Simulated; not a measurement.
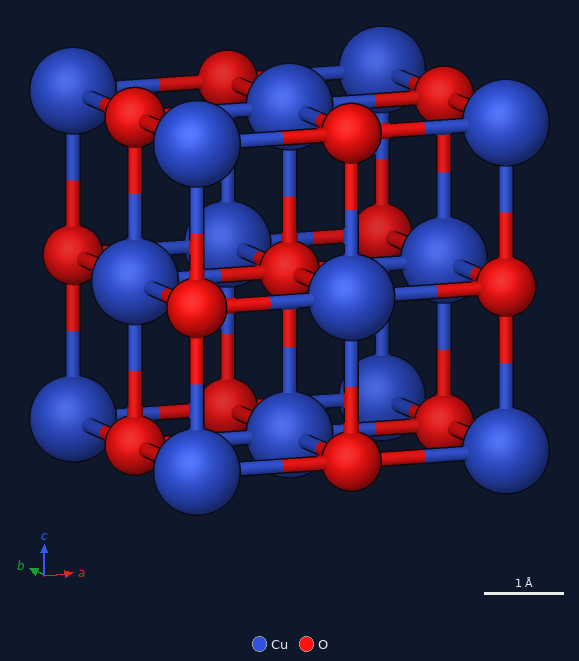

Phonons of solid CuO (a generated structure), space group Fm-3m (No. 225), at the zone centre. The picture is a ball-and-stick view of the conventional cell (4 times the calculation's cell), seen slightly off an axis. Lengths and directions refer to the drawn axes.

Method: DFT PBE, scalar-relativistic, plane waves, PAW.

Input
```yaml
crystal:
  lattice:
    - [0.0, 2.1240474914, 2.1240474914]
    - [2.1240474914, 0.0, 2.1240474914]
    - [2.1240474914, 2.1240474914, 0.0]
  atoms:
    - { symbol: Cu, position: [0.0, 0.0, 0.0] }
    - { symbol: O, position: [0.5, 0.5, 0.5] }
basis:
  ecutwfc: 420
kpoints:
  mp_grid: { grid: [22, 22, 22] }
hamiltonian:
  xc: pbe
scf:
  occupations: { method: fermi_dirac, width: 0.15 }
output:
  eigenvalues: true
phonons:
  method: dfpt
  eigenvectors: true
```

Run as
```bash
dft run input.yaml --threads 1 --pin off --max-ram 2560MiB --backend cpu --events-out ev --progress --plain --runs-dir out
```

The frequencies depend somewhat on the k-mesh and the smearing.

> Give the spectrum at this point.

The calculation's cell holds 2 atoms, so there are 3 optical modes, in 1 level. The optical modes span T₁u. No level is unstable.

```tsv
level	symmetry	frequency (cm⁻¹)	activity
1	T₁u	328	infrared-active
```

In this calculation the crystal has no gap, so free carriers would screen its infrared response.

The modes drawn as arrows (one member of each degenerate set):

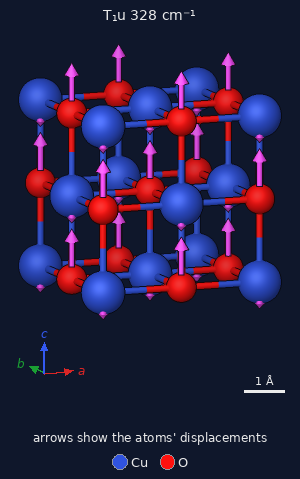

The PBE phonon run behind this needed 1.9 min of wall time on one thread of Intel Xeon Platinum 8259CL (Skylake/Cascade Lake), with a peak memory of 1.1 GiB. The host was shared, so the time is rough. The program was a development build.
